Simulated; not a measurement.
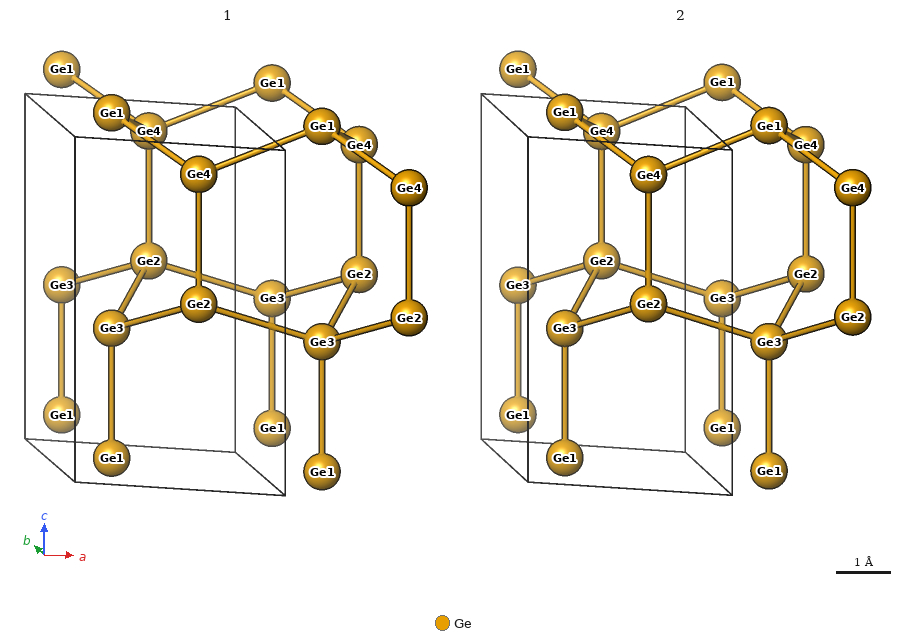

Two geometries of a crystal of Ge (built on the lonsdaleite (2H) type) at its r2SCAN-relaxed geometry: one is the relaxed structure, the other was perturbed away from it. The picture is a ball-and-stick view of the cell of the calculation, repeated 2 × 2 × 1 with one cell outlined, seen slightly off an axis.

Theory: DFT, r2SCAN, plane waves, PAW. Set-up: plane-wave cutoff 500 eV; k-point mesh 12 × 12 × 4; occupations fermi dirac; smearing width 0.02 eV; no spin polarisation.

**Which is the distorted one, and what does the distortion cost?**

Structure 1 is the perturbed one. The cell is strained by +3.0 % along a and none across it (volume +3.0 %). The atoms were relaxed with r2SCAN under that strain, and this is a single point on that geometry. Among the bonded contacts that change: Ge–Ge 2.452 → 2.468 to 2.488 Å, Ge–Ge 2.467 → 2.479 Å. The space group (tolerance 0.01 Å) goes from P6_3/mmc (No. 194) to Cmcm (No. 63). The energy rises by 9.3 meV per atom. The pressure goes from 0.0 to −1.9 GPa. The principal stresses (compression positive) are −0.4 GPa along c, −1.1 GPa along [1 2 0], −4.2 GPa along a. The largest forces, 0.016 eV/Å, act on Ge1, Ge2, Ge3 and Ge4.

Of two timed runs behind this (r2SCAN single point; inputs of 4 atoms), the shorter took 6.5 s of wall time and the longer 16 s, on 4 threads of Arm Neoverse V2. Launch command: `dft run input.yaml --threads 4 --pin off --max-ram 4608MiB --backend cpu --events-out ev --progress --plain --runs-dir out`. The hosts were shared, and the program was a development build.
